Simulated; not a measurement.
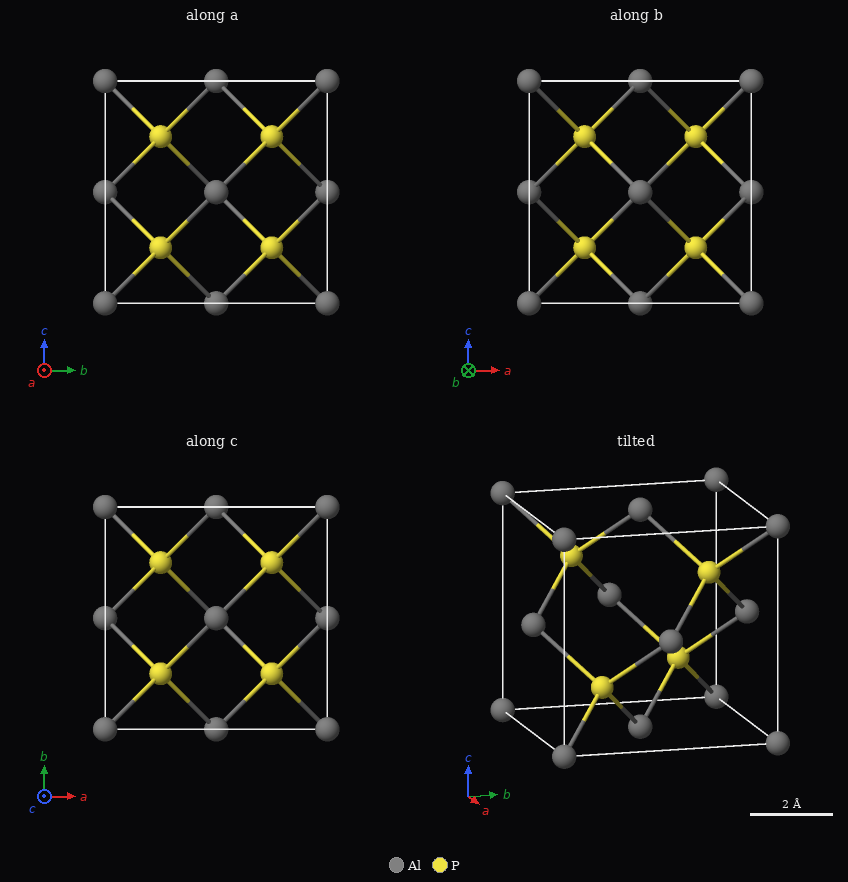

Drawn in the ball-and-stick manner and seen along the a axis, along the b axis, along the c axis and slightly off an axis. The wireframe shows the conventional unit cell.

Lattice parameters: a = 5.470 Å, b = 5.470 Å, c = 5.470 Å, α = 90.00°, β = 90.00°, γ = 90.00°. Put a along x and b in the xy plane.

Express the structure as a POSCAR file.

```
Al P
1.0
     5.470    0.000    0.000
     0.000    5.470    0.000
     0.000    0.000    5.470
Al P
4 4
Direct
  0.5000 0.5000 0.0000
  0.5000 0.0000 0.5000
  0.0000 0.5000 0.5000
  0.0000 0.0000 0.0000
  0.7500 0.2500 0.2500
  0.7500 0.7500 0.7500
  0.2500 0.2500 0.7500
  0.2500 0.7500 0.2500
```

Provenance: a structure type filled with these elements by a generator (whether the compound takes this form wasn't checked). The final geometry of a relaxation with DFT PBEsol, scalar-relativistic, plane waves, PAW is shown.

Timing: a run of the PBEsol cell relaxation behind this (6 atoms in its input) needed 13 s on one thread of Intel Xeon 6975P-C (Granite Rapids), with a peak memory of 0.44 GiB. The host was shared, and the program was a development build.
